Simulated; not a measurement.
Ga$_{2}$AsP

```
Ga As P
1.0
     7.31494    0.00000    0.00000
     0.00000    7.40685    0.00000
     0.00000    0.00000    5.43320
Ga As P
8 4 4
Direct
  0.31188 0.37126 0.25000
  0.81188 0.87126 0.25000
  0.18812 0.12874 0.75000
  0.68812 0.62874 0.75000
  0.18812 0.87126 0.25000
  0.68812 0.37126 0.25000
  0.31188 0.62874 0.75000
  0.81188 0.12874 0.75000
  0.00000 0.50000 0.50000
  0.50000 0.00000 0.50000
  0.00000 0.50000 0.00000
  0.50000 0.00000 0.00000
  0.00000 0.81199 0.75000
  0.50000 0.31199 0.75000
  0.00000 0.18801 0.25000
  0.50000 0.68801 0.25000
```

Space group Cmcm; a cell that goes back to a database of computed crystals (as listed there, or changed since), not necessarily the ambient phase; started from the Na2CuP-63 prototype, which need not be the ambient phase.

Method: DFT, PBEsol, plane waves, PAW.

The density is the valence pseudo-density of a PAW calculation; it isn't the true density close to the nuclei.

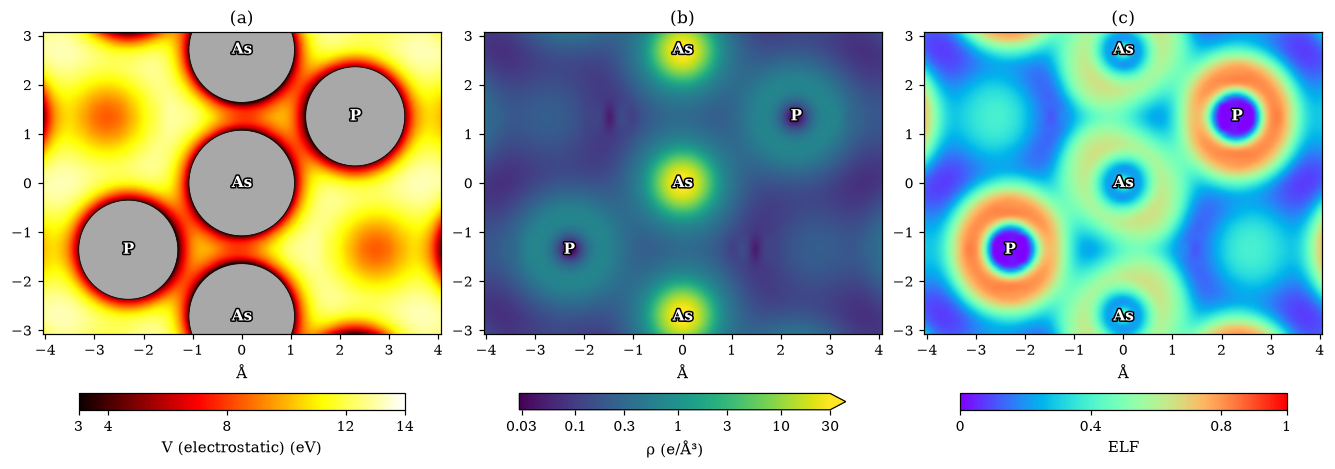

Figure 1. (a) electrostatic potential energy of an electron; (b) valence charge density (pseudo); (c) electron localisation function on the (100) plane of the conventional cell. Grey discs cover the atomic cores in the potential map.

Q: Interpret the plot.

A:
- The section cuts through As and P sites.
- As–As (2.72 Å): the density is about 0.33 e/Å³ at the midpoint; the ELF is about 0.45 at the midpoint.
- Between the atoms the lowest density in this plane is 0.05 e/Å³.
- Outside the cores the potential energy rises away from the atoms and is highest about 1.9 Å from the nearest atoms; its zero is arbitrary.

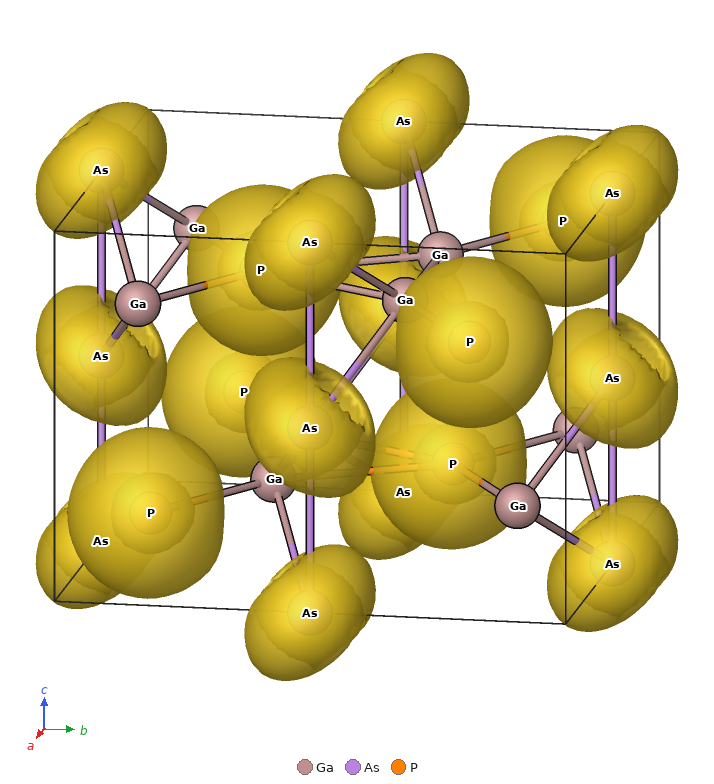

Figure 2. Isosurface of the ELF at 0.6 (yellow), seen slightly off an axis. Only the valence region is drawn (cores and ρ < 0.01 e/Å³ removed). Sticks mark near contacts.

Q: Identify the bonds, lone pairs and shells in this picture.

A: The ELF exceeds this value in four regions wrapped around As (the valence shell of each) and four regions wrapped around P (the valence shell of each), counted in one cell of 16 atoms. Regions shared between cells count once.


Ga–P (2.65 Å): the ELF peaks at about 0.80 in the valence shell of P, 0.8 Å from its nucleus, and is about 0.50 at the midpoint.

Timing: the PBEsol relaxation behind this (8 atoms in its input) took 2 min of wall time on 2 threads of AMD EPYC 7R13 (Zen 3), with a peak memory of 0.63 GiB. The command was `dft run input.yaml --threads 2 --pin off --max-ram 29491MiB --backend cpu --events-out ev --progress --plain --runs-dir out`. The host was shared with other jobs. The program was a development build.
